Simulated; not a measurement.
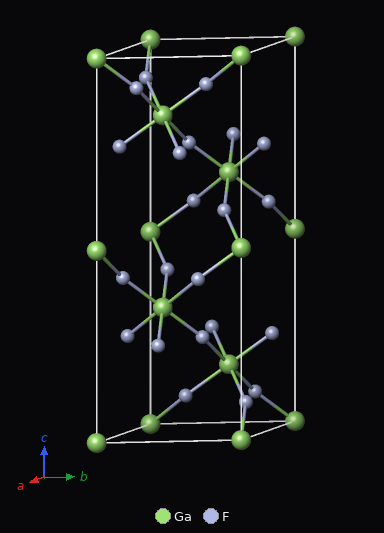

A ball-and-stick rendering, viewed slightly off an axis. The conventional unit cell is outlined; an atom on or near a face, edge or corner is repeated at each equivalent position. Cell: a = 5.21 Å, b = 5.21 Å, c = 13.86 Å, α = 90.00°, β = 90.00°, γ = 120.00°.

Starting structure: a generated cell, made by putting these elements into a known structure type (the compound may or may not exist in this form). The atoms were relaxed in a fixed cell with DFT, PAW plane waves, PBE.

Question: Characterise what is shown.

Answer: The stoichiometry is GaF3. The symmetry is that of R-3c (No. 167), on a rhombohedral (trigonal R) lattice. Cell content 6 Ga, 18 F; Z = 6. Around each Ga lie six F in an octahedral arrangement at about 1.9 Å. F sits among two Ga in a bent arrangement at about 1.9 Å. The bonds build a three-dimensional framework.

The numbers come from an electronic-structure code, DFT, PAW plane waves, PBE, using plane-wave cutoff 420 eV, k-points about 0.29 Å⁻¹ apart, Fermi-Dirac smearing of 0.1 eV, no spin polarisation.

Question: How large a gap does the method give, if there is one?

Answer: An insulator at this level, with a gap of 4.06 eV on the k-mesh.

Question: Predict the Bader charges.

Answer: Ga +2.17 e; F -0.72 e.

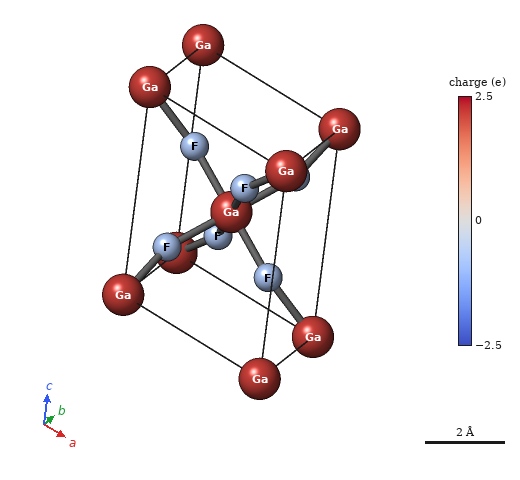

The atoms coloured by those charges. The run's cell of 8 atoms is drawn, so axes and origin can differ from the first picture.

Question: Do the forces and the stress vanish for this geometry?

Answer: No. All forces vanish to within 0.01 eV/Å. The pressure is -3.5 GPa, so the cell would contract. The stress isn't hydrostatic: its largest component is 6.1 GPa in size.

Timing: the run behind this (8 atoms in its input) needed 49 s of wall time on 2 threads (processor not recorded). Launch command: `dft run input.yaml --threads 2 --pin off --max-ram 2560MiB --backend cpu --events-out ev --progress --plain --runs-dir out`. The program was a development build.
